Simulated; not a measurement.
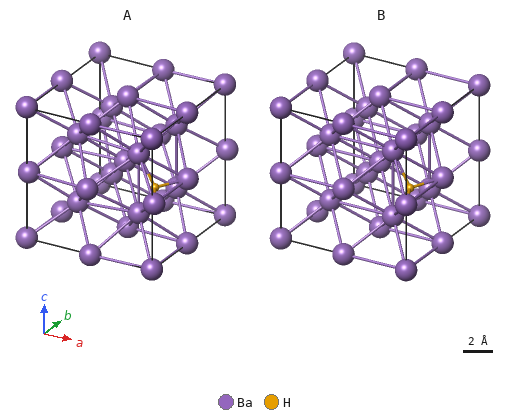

Two geometries of a defect cell of composition Ba16H, drawn at one scale. One is the start of a relaxation, the other its converged end. Style: ball-and-stick. Shown: the cell of the calculation, from a free direction.

Level of theory: DFT PBE-D3(BJ), scalar-relativistic, plane waves, PAW. Settings: plane-wave cutoff 420 eV; k-point mesh 2 × 2 × 2; occupations fermi dirac; smearing width 0.15 eV; no spin polarisation; atoms relaxed in a fixed cell; force threshold 0.08 eV/Å; at most 25 steps.

Which of the two is the end point?

Answer. Structure A is the relaxed one. It is an interstitial H in bcc Ba. The run prepares the start of a later molecular dynamics calculation, from a guessed geometry. A Ba atom moves most: 0.23 Å roughly along −c. By element the largest moves are Ba 0.23 Å, H 0.09 Å. The cell doesn't change. Some distances before and after: Ba–Ba 5.020 → 4.569 Å, Ba–Ba 5.020 → 4.592 Å, Ba–H 2.893 → 2.634 Å, Ba–Ba 4.347 → 4.135 Å. Bond angles that change, for instance: Ba–H–Ba 129.7° → 122.1°, Ba–H–Ba 99.1° → 103.8°, Ba–H–Ba 124.0° → 120.6°. After 4 geometry steps the energy has fallen by 0.166 eV per cell of the calculation. Largest force component: 0.35 eV/Å at the start, 0.012 eV/Å at the end. Cost: 52 s on 4 threads of Intel(R) Xeon(R) Platinum 8488C (Sapphire Rapids), on a shared host, peak memory 3.1 GiB.

Limits of the set-up: the program's low-accuracy preset was used.
